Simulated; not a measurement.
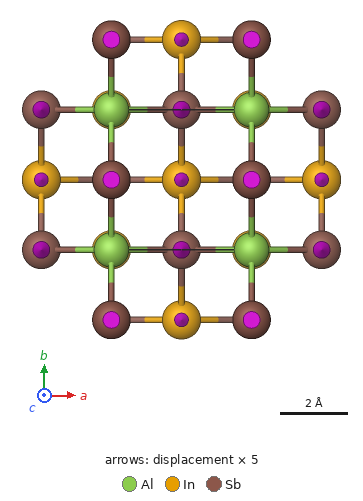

A relaxation of crystalline AlIn₃Sb₄ (a generated structure, set up in P-4m2) (coarse preliminary run). The starting structure is drawn; purple arrows show the displacements (the part carried along by the change of the cell is left out), 5 times their true length.

The picture is a ball-and-stick view of the cell of the calculation, seen along the c axis.

These are results of DFT PBE, scalar-relativistic, plane waves, PAW, not measurements.

Input file:
```yaml
crystal:
  lattice:
    - [4.219765, 0.0, 0.0]
    - [0.0, 4.219765, 0.0]
    - [0.0, 0.0, 11.93529778]
  atoms:
    - { symbol: Al, position: [0.0, 0.0, 0.0] }
    - { symbol: In, position: [0.5, 0.5, 0.75] }
    - { symbol: In, position: [0.0, 0.0, 0.5] }
    - { symbol: In, position: [0.5, 0.5, 0.25] }
    - { symbol: Sb, position: [0.5, 0.0, 0.875] }
    - { symbol: Sb, position: [0.0, 0.5, 0.625] }
    - { symbol: Sb, position: [0.5, 0.0, 0.375] }
    - { symbol: Sb, position: [0.0, 0.5, 0.125] }
basis:
  ecutwfc: 420
kpoints:
  mp_grid: { grid: [4, 4, 2] }
hamiltonian:
  xc: pbe
scf:
  occupations: { method: gaussian, width: 0.1 }
  lower_state_search: "off"
output:
  forces: true
  stress: true
  eigenvalues: true
relax:
  adjacent_minimum: "off"
  f_tol: 0.04
  max_steps: 70
  cell: { stress_tol: 0.4 }
```

Launched with:
```bash
dft run input.yaml --threads 1 --pin off --max-ram 2560MiB --backend cpu --events-out ev --progress --plain --runs-dir out
```

**Describe the change and its energy.**

Over 4 accepted moves (5 points after the start) the energy falls by 446 meV per atom. The largest force component goes from 1.8 to 0.012 eV/Å. The pressure goes from 20.96 to 0.20 GPa. At 1 point the geometry stayed and the basis and grid were re-selected for the new cell (energy shift of 3.7 meV per atom at most each time). The largest moves relative to the cell, 0.17 Å, are those of Sb5 and Sb8. Sb8 goes along −c. Largest moves by element: Sb 0.17 Å, In 0.10 Å. Al stays in place. The volume changes by +30.9 %, with a = b 4.220 → 4.638 Å (+9.9 %), c 11.935 → 12.930 Å (+8.3 %). Some distances before and after: In2–Sb5 2.584 → 2.864 Å, Al1–Sb5 2.584 → 2.734 Å. Bond angles that change, for instance: Sb5–Al1–Sb5 109.5° → 116.0°, Al1–Sb5–Al1 109.5° → 116.0°, Sb5–Al1–Sb8 109.5° → 106.3°. The space group stays P-4m2 (No. 115). The run took 2.3 min on 1 thread of Intel(R) Xeon(R) Processor @ 2.50GHz (Skylake/Cascade Lake), with other jobs on the host, peak memory 0.56 GiB.

Limits of the set-up: the k-point mesh may be coarse for a cell with partly filled bands.
